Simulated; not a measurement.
System VF3 (space group Pm-3m, No. 221); source of the atomic positions: the input geometry of an electronic-structure calculation (not necessarily at equilibrium); the starting structure was generated, so it need not be a known form of this composition.

```yaml
crystal:
  lattice:
    - [3.94000, 0.00000, 0.00000]
    - [0.00000, 3.94000, 0.00000]
    - [0.00000, 0.00000, 3.94000]
  atoms:
    - { symbol: V, position: [0.00000, 0.00000, 0.00000] }
    - { symbol: F, position: [0.50000, 0.00000, 0.00000] }
    - { symbol: F, position: [0.00000, 0.00000, 0.50000] }
    - { symbol: F, position: [0.00000, 0.50000, 0.00000] }
```

Analyse the octahedral framework, with x, y, z the pseudocubic axes in the order of the Glazer symbol.

V at the centres, F at the shared corners, nothing in the cavities: a perovskite-type framework of corner-sharing octahedra with the large cavities empty (ReO3 type).

The octahedra are not tilted (under 0.5° about every axis): a⁰a⁰a⁰.

V–F–V angles along x: 180.0°; along y: 180.0°; along z: 180.0°.

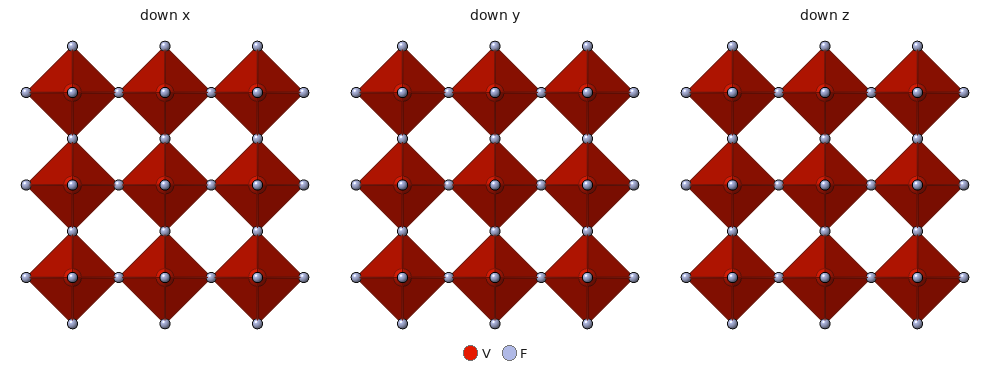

Blocks of 3 × 3 × 3 octahedra, seen down the three pseudocubic axes x, y and z (centre-to-centre directions).

Run time: the PBEsol single point behind this (4 atoms in its input) took 1.3 s on 4 threads (processor not recorded). The program was a development build.
